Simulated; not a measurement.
Structure data:

```
Tm As
1.0
     5.71100    0.00000    0.00000
     0.00000    5.71100    0.00000
     0.00000    0.00000    5.71100
Tm As
4 4
Direct
  0.00000 0.00000 0.50000
  0.00000 0.50000 0.00000
  0.50000 0.00000 0.00000
  0.50000 0.50000 0.50000
  0.00000 0.00000 0.00000
  0.00000 0.50000 0.50000
  0.50000 0.00000 0.50000
  0.50000 0.50000 0.00000
```

> Characterise the structure given above.

Its composition is TmAs. Space group Fm-3m (No. 225), lattice face-centred cubic. This arrangement goes by the name rock salt (NaCl type). The cell has 8 atoms, namely 4 Tm, 4 As. Around each Tm lie six As in an octahedral arrangement at 2.86 Å. Each As atom has six Tm in an octahedral arrangement at 2.86 Å around it. The bonds build a three-dimensional framework.

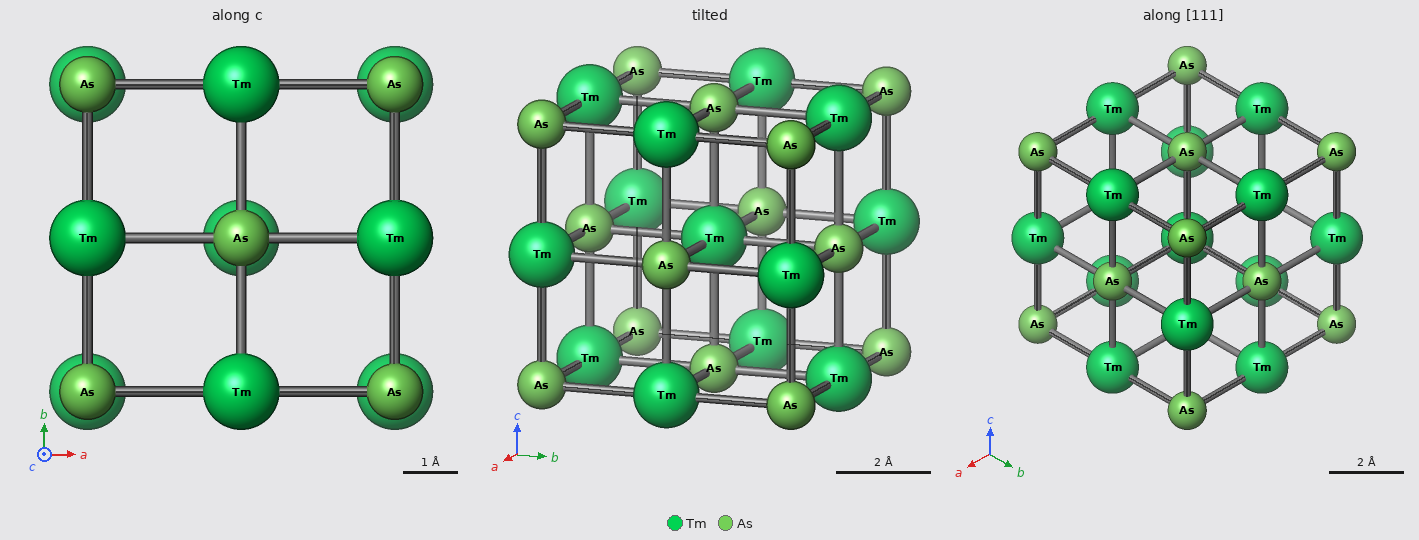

The image is a ball-and-stick drawing of a crystal, viewed along the c axis, slightly off an axis and along [111]. The outline marks the conventional unit cell.

The model was built from a structure type known for this compound. Earlier steps of the study, as a rule a relaxation of our own, may have changed the cell and positions, so they can lie some per cent off the listed ones. It was set up as input for a calculation with the program.

Timing: the LDA+U single point behind this (4 atoms in its input) was stopped at its time limit after 4.1 min of wall time on 4 threads of Arm Neoverse V2, with a peak memory of 3.2 GiB. Command: `dft run input.yaml --threads 4 --pin off --max-ram 9216MiB --backend cpu --events-out ev --progress --plain --runs-dir out`. The host was shared with other jobs. The program was a development build.
